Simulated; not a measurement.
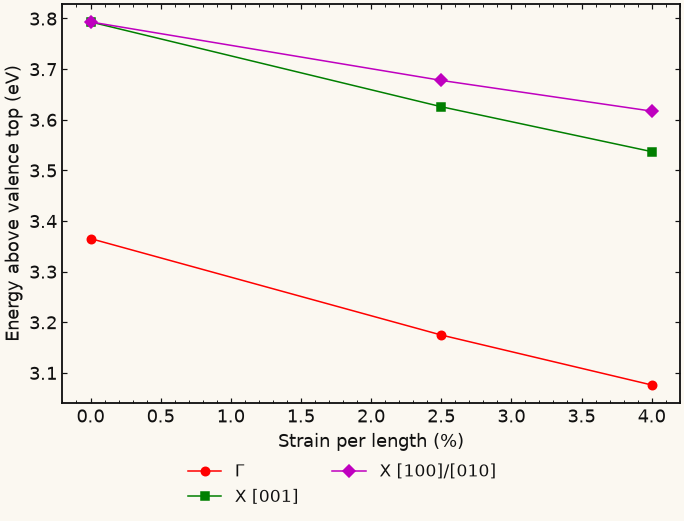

Lowest conduction level at each named k point, counted from the valence-band top at R.

System: cubic perovskite-type SrZrO$_{3}$, space group Pm-3m (No. 221), 5 atoms in the cell, relaxed with r2SCAN; unstrained, cubic a = 4.148 Å. The cell is strained biaxially in the xy plane; the length along z is relaxed again with r2SCAN. Points keep the names of the unstrained cell; those that the strain makes unlike carry their directions on the cubic axes x, y, z. PBE, built-in PAW set, no spin polarisation, no spin-orbit coupling, 6×6×6 k mesh, 420 eV cutoff.

**How does the strain split the X points of the conduction band?**

Unstrained, the X points are equivalent. At +4 % the lowest conduction level is 3.54 eV at X [001] and 3.62 eV at X [100]/[010] above the valence top, a splitting of 0.08 eV, or 20 meV for each 1 % of strain on average.

**Which of these conduction levels is lowest, and does that change?**

The lowest is the one at Γ, over the whole range, so among these points the gap stays indirect.

The values:
| strain | Γ (eV) | X [001] (eV) | X [100]/[010] (eV) |
| --- | --- | --- | --- |
| 0 % | 3.37 | 3.79 | 3.79 |
| +2.5 % | 3.17 | 3.63 | 3.68 |
| +4 % | 3.08 | 3.54 | 3.62 |

The strain splits the threefold valence top at R, and levels count from its highest part. LDA, GGA and most meta-GGA functionals understate gaps. The cell was built by a generator and needn't be a form met in nature. SrZrO3 is cubic only at high temperature; at room temperature it is distorted.

Timing: 3 timed runs behind this (PBE single point; inputs of 5 atoms) needed 2.8 to 3.6 s of wall time each, on 2 threads of Arm Neoverse V1. Launch command: `dft run input.yaml --threads 2 --pin off --max-ram 2211MiB --backend cpu --events-out ev --progress --plain --runs-dir out`. The hosts were shared with other jobs. The program was a development build.
